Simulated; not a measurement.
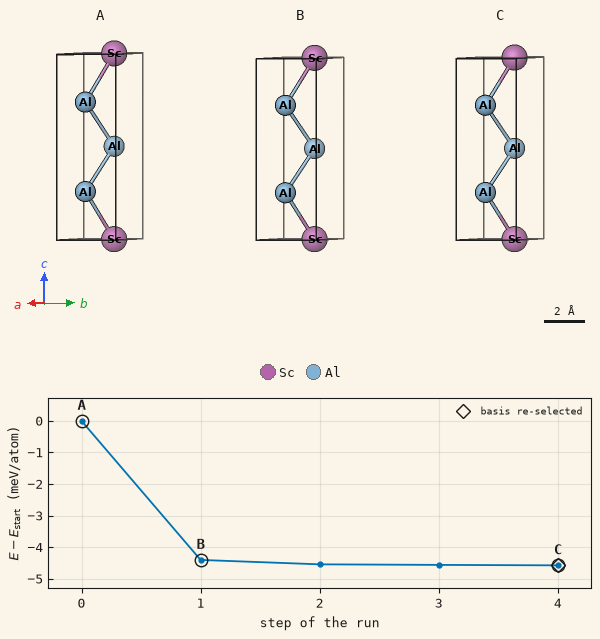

Frames of a relaxation of crystalline ScAl₃ (a generated structure, set up in P-6m2), marked on the history of the run. A ball-and-stick model of the cell of the calculation, seen from a free direction.

These are results of DFT PBE, scalar-relativistic, plane waves, PAW, not measurements. Settings: plane-wave cutoff 420 eV; k-point mesh 18 × 18 × 6; occupations gaussian; smearing width 0.1 eV; no spin polarisation; cell and atoms relaxed; force threshold 0.01 eV/Å; at most 80 steps.

Q: Describe the path.

A: The largest moves relative to the cell, 0.006 Å, are those of Al atoms. Sc stays in place. The volume changes by +0.5 %, with a = b 3.008 → 3.048 Å (+1.3 %), c 9.415 → 9.207 Å (−2.2 %). Near-neighbour distances that change, for instance: Sc–Sc 3.008 → 3.048 Å, Al–Al 2.856 → 2.826 Å, Al–Sc 2.995 → 2.970 Å. Bond angles that change, for instance: Al–Al–Al 105.1° → 103.0°. The space group stays P-6m2 (No. 187). After 3 accepted moves (4 points after the start) the energy has fallen by 4.6 meV per atom. Largest force component: 0.012 eV/Å at the start, 0.00016 eV/Å at the end. Pressure: −0.05 GPa at the start and 0.00 GPa at the end. The SCF was repeated once at an unchanged geometry on a basis and grid sized afresh for the cell, which shifted the energy by less than 0.05 meV per atom at most. Cost: 55 s on 1 thread of AMD EPYC 7R43 64-Core Processor (Zen 3), on a shared host, peak memory 0.55 GiB. Energy changes below include the shifts from bases selected anew. From step 0 to 1: volume +0.4 %, energy −4.4 meV per atom. From step 1 to 4: energy −0.2 meV per atom.
